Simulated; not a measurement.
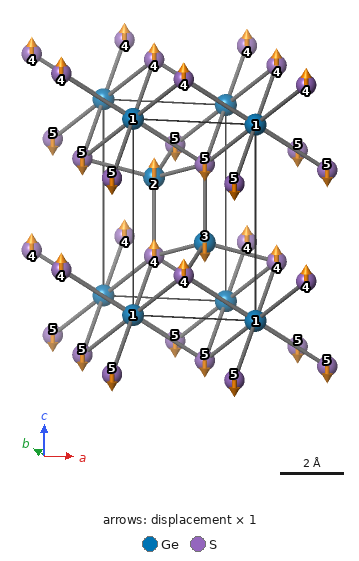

This is a relaxation of solid Ge₃S₂ (built on the A-type sesquioxide_164 type) (coarse preliminary run). The starting structure is drawn; orange arrows show the displacements (the part carried along by the change of the cell is left out), at their true length.

The picture is a ball-and-stick view of the cell of the calculation, seen slightly off an axis.

Case: anti-A-type sesquioxide type (P-3m1, No. 164).

These are results of DFT r2SCAN, scalar-relativistic, plane waves, PAW, not measurements. Settings: plane-wave cutoff 500 eV; k-point mesh 6 × 6 × 4; occupations gaussian; smearing width 0.1 eV; no spin polarisation; cell and atoms relaxed; force threshold 0.04 eV/Å; at most 70 steps.

What happened in the run?

The largest moves relative to the cell, 0.65 Å, are those of Ge2 and Ge3. Ge3 goes along −c. Largest moves by element: Ge 0.65 Å, S 0.56 Å. Cell: a = b 4.105 → 4.585 Å (+11.7 %), c 6.387 → 5.609 Å (−12.2 %). Volume +9.6 %. Some distances before and after: Ge1–S4 2.840 → 3.280 Å, Ge2–S5 2.472 → 2.713 Å, Ge2–S4 2.555 → 2.332 Å. Among the angles between lasting bonds that change: Ge2–S4–Ge3 73.5° → 102.7°, S4–Ge3–S5 106.5° → 77.3°, Ge3–S4–Ge3 112.3° → 115.3°. The space group stays P-3m1 (No. 164). After 12 accepted moves (14 points after the start) the energy has fallen by 1.623 eV per cell of the calculation. The largest force component goes from 1.1 to 0.012 eV/Å. The pressure goes from 12.04 to 0.03 GPa. The line search rejected the trial step at point 9 of the run, counted from 0. At 1 point the geometry stayed and the basis and grid were re-selected for the new cell (energy shift of 3.4 meV per cell of the calculation at most each time).

The r2SCAN cell relaxation behind this (5 atoms in its input) took 92 s of wall time on one thread of Intel Xeon 6975P-C (Granite Rapids), with a peak memory of 0.71 GiB. Launch command: `dft run input.yaml --threads 1 --pin off --max-ram 2560MiB --backend cpu --events-out ev --progress --plain --runs-dir out`. The host was shared, and the program was a development build.
